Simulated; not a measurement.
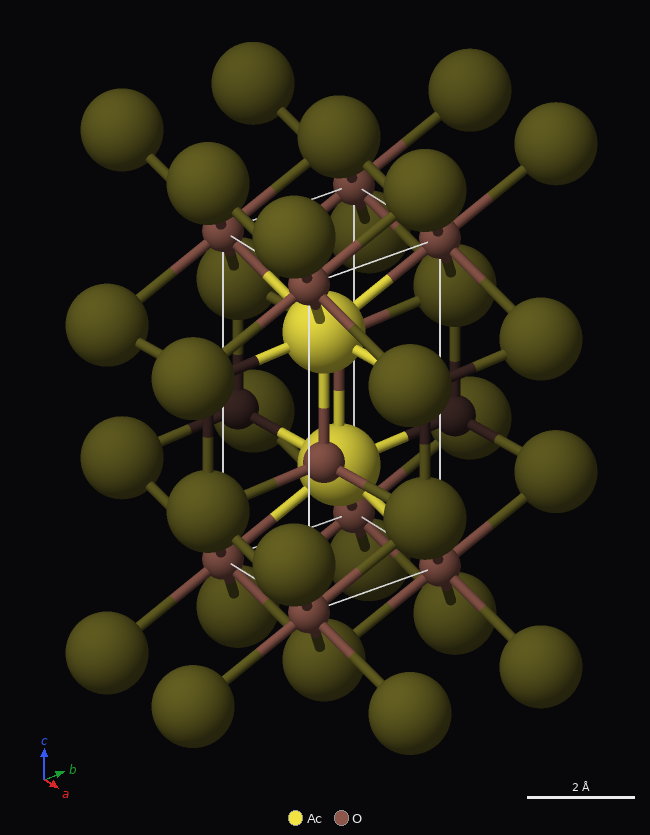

The figure gives a ball-and-stick picture of the atoms, viewed slightly off an axis. The conventional unit cell is drawn as a box. Every bond is drawn to its end, so some atoms lie outside the box, in fainter colours.

Ac$_{2}$O$_{3}$, space group P-3m1 (No. 164), a = 4.100 Å, b = 4.100 Å, c = 6.382 Å, α = 90.00°, β = 90.00°, γ = 120.00°. The initial geometry was a structure type known for this compound. Earlier steps of the study, as a rule a relaxation of our own, may have changed the cell and positions, so they can lie some per cent off the listed ones. A calculation with the program used it as input.

This one geometry was computed with an electronic-structure code (DFT, plane waves, PAW) at four levels of theory: PBE with spin-orbit coupling, r2SCAN, LDA and PBEsol.

Which level gives the highest pressure at this volume, and what does that say about its equilibrium volume?

Highest: PBE with spin-orbit coupling (-0.3 GPa), which points to the largest equilibrium volume. Lowest, with the smallest volume: LDA (-7.0 GPa). Levels within 0.5 GPa of each other can't be told apart.

How does the band gap change with the level of theory?

LDA: a gap of 3.33 eV on the k-mesh; PBEsol: a gap of 3.36 eV on the k-mesh; PBE with spin-orbit coupling: a gap of 3.41 eV on the k-mesh; r2SCAN: a gap of 4.03 eV on the k-mesh.

Collect the results in a table.

| level | cutoff (eV) | k-mesh of the run's cell | gap (eV) | pressure (GPa) |
| --- | --- | --- | --- | --- |
| PBE with spin-orbit coupling | 600 | 6×6×4 | 3.41 | -0.3 |
| r2SCAN | 600 | 6×6×4 | 4.03 | -1.2 |
| LDA | 600 | 6×6×4 | 3.33 | -7.0 |
| PBEsol | 600 | 6×6×4 | 3.36 | -4.2 |

Gaps are taken on the k-mesh, the band path or extra points of each run.

Wall time of the runs with 5 atoms in the input: LDA single point, 4.2 s; PBEsol single point, 5.3 s; r2SCAN single point, 10 s; PBE single point with spin-orbit coupling, 39 s. They ran on 4 threads of AMD EPYC 7R43 (Zen 3). Launch command: `dft run input.yaml --threads 4 --pin off --max-ram 8192MiB --backend cpu --events-out ev --progress --plain --runs-dir out`. This isn't a like-for-like benchmark. The hosts were shared, and the program was a development build.
